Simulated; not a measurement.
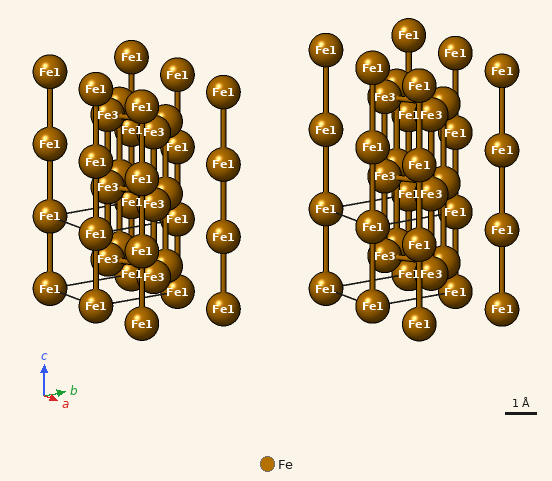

Two geometries of a crystal of Fe (built on the omega_191 type) (coarse preliminary run), drawn at one scale. One is the start of a relaxation, the other its converged end. Style: ball-and-stick. Shown: the cell of the calculation, repeated 2 × 1 × 3 with one cell outlined, slightly off an axis.

The calculation used an electronic-structure code, DFT PBE, scalar-relativistic, plane waves, PAW. Set-up: plane-wave cutoff 420 eV; k-point mesh 6 × 6 × 6; occupations gaussian; smearing width 0.1 eV; collinear spin; cell and atoms relaxed; force threshold 0.04 eV/Å; at most 70 steps.

Which of the two is the end point?

Answer. The left one is the relaxed one. Case: omega type (P6/mmm, No. 191). No atom moves by more than 0.005 Å relative to the cell. Cell: a = b 4.255 → 4.192 Å (−1.5 %), c 2.609 → 2.372 Å (−9.1 %). Volume −11.7 %. Among the contacts that change: Fe–Fe 2.609 → 2.372 Å, Fe–Fe 2.457 → 2.420 Å. The space group stays P6/mmm (No. 191). Over 5 accepted moves (6 points after the start) the energy falls by 0.368 eV per cell of the calculation. All forces vanish by symmetry, so only the cell relaxes. Pressure: −13.14 GPa at the start and 0.05 GPa at the end. At 1 point the geometry stayed and the basis and grid were re-selected for the new cell (energy shift of 3.2 meV per cell of the calculation at most each time).

Limits of the set-up: the k-point mesh may be coarse for a cell with partly filled bands.

Cost: the PBE cell relaxation behind this (3 atoms in its input) took 25 s of wall time on one thread (processor not recorded). The program was a development build.
